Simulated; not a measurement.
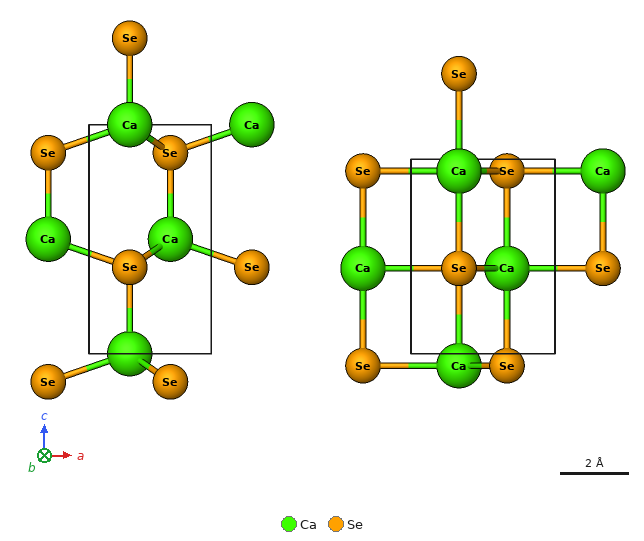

Two geometries of a crystal of CaSe (built on the BeO-186 type type), drawn at one scale. One is the start of a relaxation, the other its converged end. The picture is a ball-and-stick view of the cell of the calculation, seen along the b axis.

These are results of DFT, PBEsol, plane waves, PAW, not measurements. Set-up: plane-wave cutoff 420 eV; k-point mesh 6 × 6 × 4; occupations fermi dirac; smearing width 0.03 eV; no spin polarisation; cell and atoms relaxed; force threshold 0.01 eV/Å; at most 120 steps.

**Which of the two is the end point?**

The right one is the relaxed one. The largest moves relative to the cell, 0.36 Å, are those of Ca and Se atoms. By element the largest moves are Ca 0.36 Å, Se 0.36 Å. The drawn cell changes as follows: a = b 4.208 → 4.961 Å (+17.9 %), c 6.835 → 5.807 Å (−15.0 %); the volume changes by +18.1 %. Among the contacts that change: Ca–Se 4.257 → 2.904 Å, Ca–Se 2.578 → 2.903 Å, Ca–Se 2.570 → 2.864 Å. New near contacts form: Ca–Se (4.26 → 2.90 Å). Among the angles between lasting bonds that change: Se–Ca–Se 109.1° → 90.0°, Ca–Se–Ca 109.1° → 90.0°, Se–Ca–Se 109.9° → 120.0°. The space group (tolerance 0.01 Å) goes from P6_3mc (No. 186) to P6_3/mmc (No. 194). The energy falls by 1.873 eV per cell of the calculation in 9 accepted moves (12 points after the start). The largest force component goes from 0.081 to 0.00038 eV/Å. The pressure goes from 15.73 to 0.03 GPa. The line search rejected the trial step at point 7 of the run, counted from 0. At 2 points the geometry stayed and the basis and grid were re-selected for the new cell (energy shift of 17.0 meV per cell of the calculation at most each time).

Run time: the PBEsol relaxation behind this (4 atoms in its input) took 33 s of wall time on 2 threads of AMD EPYC 7R13 (Zen 3), with a peak memory of 0.55 GiB. Command: `dft run input.yaml --threads 2 --pin off --max-ram 18432MiB --backend cpu --events-out ev --progress --plain --runs-dir out`. The host was shared, so the time is rough. The program was a development build.
